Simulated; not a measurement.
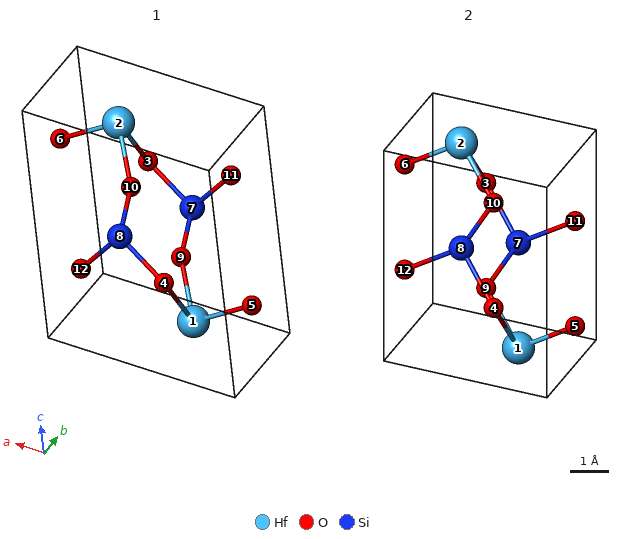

Two geometries of solid HfSiO4 (built on the tetragonal host type), drawn at one scale. One is the start of a relaxation, the other its converged end. Style: ball-and-stick. Shown: the cell of the calculation, from a free direction.

Theory: DFT, PBE, plane waves, PAW. (plane-wave cutoff 420 eV; k-point mesh 6 × 8 × 4; occupations fermi dirac; smearing width 0.02 eV; no spin polarisation; cell and atoms relaxed; force threshold 0.005 eV/Å)

> Which one is relaxed?

Structure 1 is the relaxed one. The largest moves relative to the cell, 0.94 Å, are those of O9, O10, O11 and O12. O12 goes along [−1 0 −1]. By element the largest moves are O 0.94 Å, Si 0.60 Å, Hf 0.51 Å. The drawn cell changes as follows: a 4.720 → 5.431 Å (+15.0 %), b 3.248 → 3.632 Å (+11.8 %), c 6.495 → 6.871 Å (+5.8 %), β 90.0° → 77.9°; the volume changes by +33.1 %. Some distances before and after: Si7–O12 2.163 → 3.882 Å, Hf1–Hf2 3.293 → 4.710 Å, Hf1–O6 2.163 → 3.519 Å, Si7–O10 2.163 → 3.294 Å. Near contacts open, among them: Hf1–O6 (2.16 → 3.52 Å), Hf2–O5 (2.16 → 3.52 Å). Bond angles that change, for instance: O4–Si8–O5 71.2° → 115.9°, O5–Si8–O10 168.5° → 124.1°, O12–Si8–O12 120.3° → 159.1°. The space group stays P2_1/m (No. 11). The energy falls by 864 meV per atom in 24 accepted moves (31 points after the start). The largest force component goes from 6.4 to 0.00088 eV/Å. The pressure goes from 66.20 to 0.00 GPa. The line search rejected the trial steps at points 12, 21, 26 of the run, counted from 0. The SCF was repeated 4 times at an unchanged geometry on a basis and grid sized afresh for the cell, which shifted the energy by 53.7 meV per atom at most.

Run time: the PBE relaxation behind this (12 atoms in its input) needed 2.4 min on one NVIDIA H100 GPU, with 2 threads of AMD EPYC 7R13 (Zen 3). The machine was shared, so the time is rough. The program was a development build.
